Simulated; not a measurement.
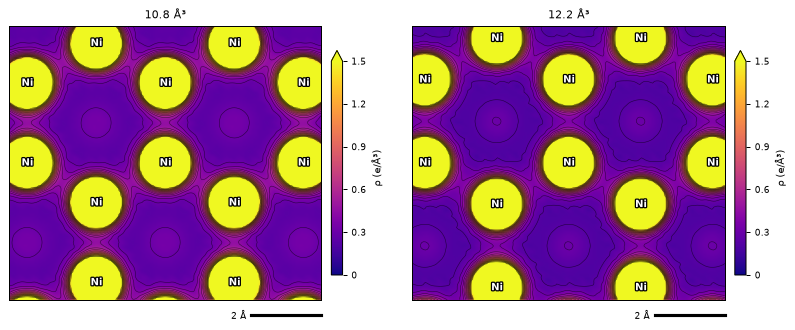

Ni. The valence electron density of cells scaled evenly to different volumes (given per atom above each panel), on the (001) plane of each (indices in the axes of the cell below), at one length scale and on one colour scale.

A generated structure, not necessarily the stable one; spin-polarised.

The calculation used DFT, BLYP, plane waves (420 eV) with PAW, scalar-relativistic.

The density is the valence pseudo-density of a PAW calculation; it isn't the true density close to the nuclei.

The largest cell:

```
Ni
1.0
     4.11058    0.00000    0.00000
    -2.05529    3.55987    0.00000
     0.00000    0.00000    2.49233
Ni
3
Direct
  0.00000 0.00000 0.00000
  0.33333 0.66667 0.50000
  0.66667 0.33333 0.50000
```

| volume (Å³/atom) | Ni–Ni contact in the plane (Å) | ρ at its midpoint (e/Å³) | pressure (GPa) | largest moment (μB) | 
| --- | --- | --- | --- | --- |
| 10.75 | 2.278 | 0.461 | 16.4 | 0.64 | 
| 11.22 | 2.311 | ? | ? | ? | 
| 12.16 | 2.373 | 0.383 | −5.8 | 0.68 | 

**Estimate the missing row, and compare with the calculation.**

Over the known rows ln ρ falls by 1.95 per Å of Ni–Ni distance (the line through the two), which gives 0.432 e/Å³ at 2.311 Å; the calculation gives 0.430 e/Å³. For the pressure, a straight line in volume between the neighbouring rows gives 9.0 GPa; the calculation gives 7.2, lower because pressure rises ever faster on compression. For the largest moment, a straight line in volume between the neighbouring rows gives 0.65 μB; the calculation gives 0.66.

Timing: 3 timed runs behind this (BLYP equation of state; inputs of 3 atoms) needed 11 to 21 s of wall time each, on 2 threads of Intel Xeon Platinum 8375C (Ice Lake). Launch command: `dft run input.yaml --threads 2 --pin off --max-ram 5120MiB --backend cpu --events-out ev --progress --plain --runs-dir out`. The hosts were shared with other jobs. The program was a development build.
